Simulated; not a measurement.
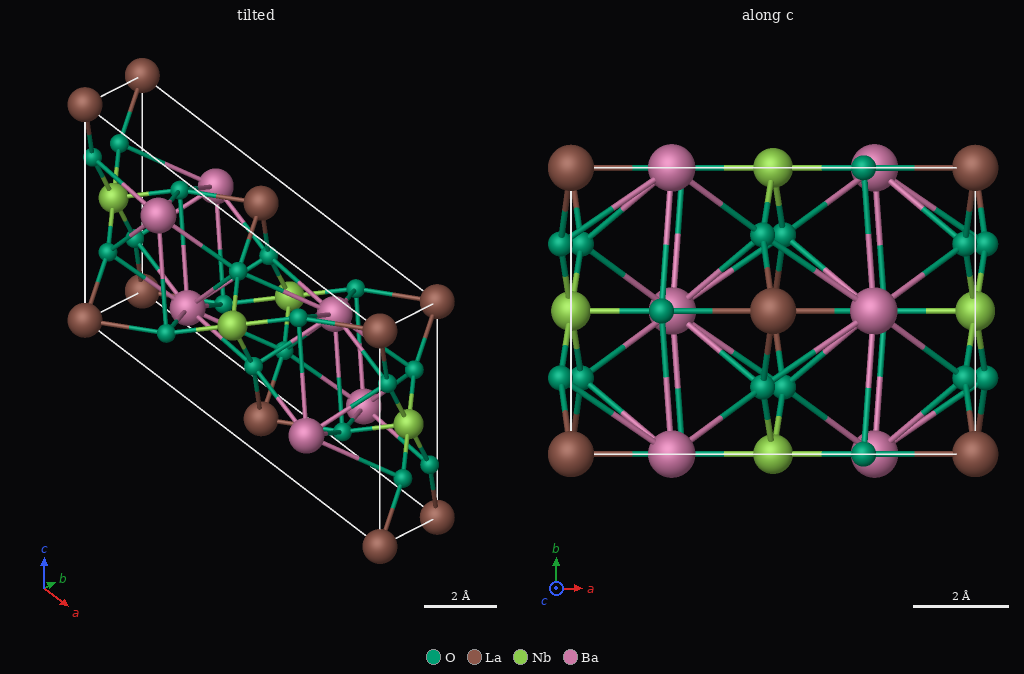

Shown here is a ball-and-stick view of the crystal, taken slightly off an axis and along the c axis. Thin lines show the conventional unit cell, with boundary atoms drawn in all their periodic places. Cell: a = 10.52 Å, b = 6.08 Å, c = 6.11 Å, α = 90.00°, β = 125.36°, γ = 90.00°.

The geometry is that of a generated cell, made by putting these elements into a known structure type (the compound may or may not exist in this form), without relaxation. The program was used for an electronic-structure calculation on it.

Q: Give a description of the structure.

A: The formula is Ba2LaNbO6. The lattice is base-centred monoclinic and the space group C2/m (No. 12). The cell holds 20 atoms (4 Ba, 2 La, 2 Nb, 12 O), Z = 2. The neighbours of O are four Ba, one La and one Nb in a distorted octahedral arrangement (about 2.8 to 3.3 Å to Ba, 2.4 Å to La, 2.0 Å to Nb). The La atoms are each bonded to six O in an octahedral arrangement at about 2.4 Å. The neighbours of Nb are six O in an octahedral arrangement at about 1.9 Å. Each Ba atom is coordinated by twelve O at about 2.8 to 3.3 Å. The bonds build a three-dimensional framework.

Theory: DFT, PAW plane waves, r2SCAN. Numerical settings: plane waves to 500 eV, k-points about 0.29 Å⁻¹ apart, Fermi-Dirac smearing of 0.1 eV, no spin polarisation.

Q: What is the band gap, if any?

A: An insulator at this level, with a gap of 3.79 eV on the k-mesh.

Q: Predict the Bader charges.

A: Ba +1.58 e; La +2.08 e; Nb +2.90 e; O -1.36 e.

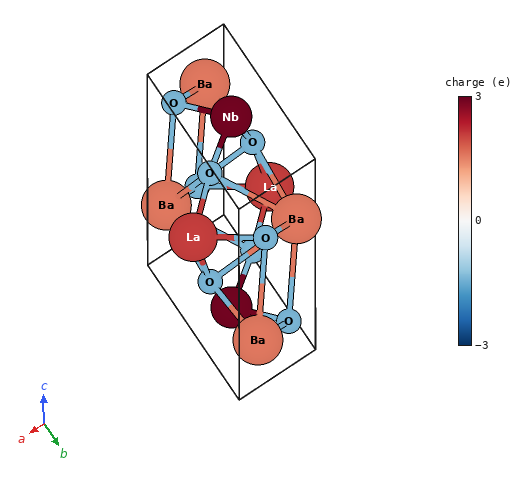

The atoms coloured by those charges. The run's cell of 10 atoms is drawn, so axes and origin can differ from the first picture.

Q: Is the structure in equilibrium?

A: No. The largest force is 1.44 eV/Å, on O. The pressure is 4.9 GPa, so the cell would expand.

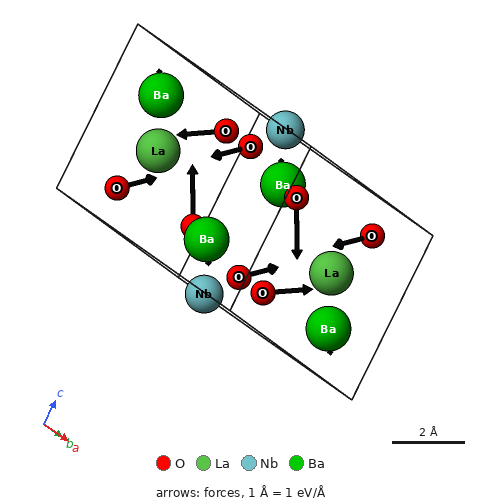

The forces as arrows. The run's cell of 10 atoms is drawn, so axes and origin can differ from the first picture.

Cost: the run behind this (10 atoms in its input) needed 3.2 min on one thread (processor not recorded). The program was a development build.
